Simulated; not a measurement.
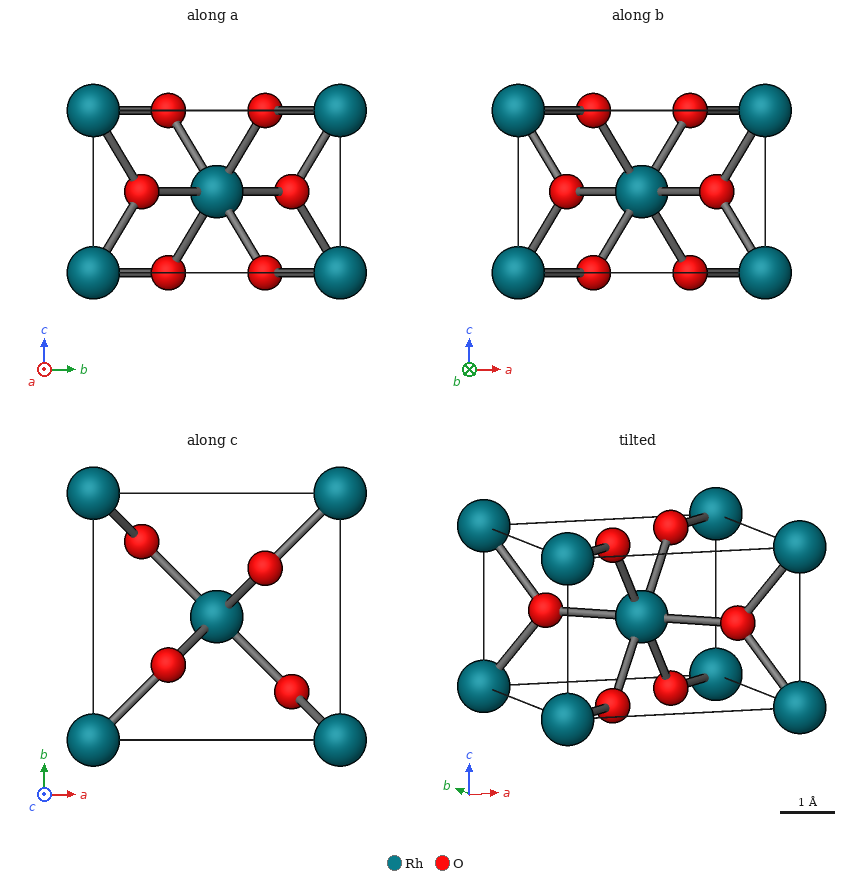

Drawn in the ball-and-stick manner and seen along the a axis, along the b axis, along the c axis and slightly off an axis. The conventional unit cell is outlined; an atom on or near a face, edge or corner is repeated at each equivalent position.

Lattice parameters: a = 4.6069 Å, b = 4.6069 Å, c = 3.0284 Å, α = 90.000°, β = 90.000°, γ = 90.000°.

Question: Turn the picture into a CIF with its space group and independent sites, with free fractional coordinates to two decimals.

Answer:
```cif
data_structure
_symmetry_space_group_name_H-M 'P 42/m n m'
_symmetry_Int_Tables_number 136
_cell_length_a 4.6069
_cell_length_b 4.6069
_cell_length_c 3.0284
_cell_angle_alpha 90.000
_cell_angle_beta 90.000
_cell_angle_gamma 90.000
_cell_volume 64.27
loop_
_atom_site_label
_atom_site_type_symbol
_atom_site_symmetry_multiplicity
_atom_site_Wyckoff_symbol
_atom_site_fract_x
_atom_site_fract_y
_atom_site_fract_z
_atom_site_occupancy
Rh1 Rh 2 a 0.00 0.00 0.00 1
O1 O 4 f 0.30 0.30 0.00 1
```

The structure is a generated cell, made by putting these elements into a known structure type (the compound may or may not exist in this form); no relaxation was done. It was run through an electronic-structure code as a DFT input.

The run behind this (6 atoms in its input) took 2.5 min of wall time on one thread (processor not recorded). The program was a development build.
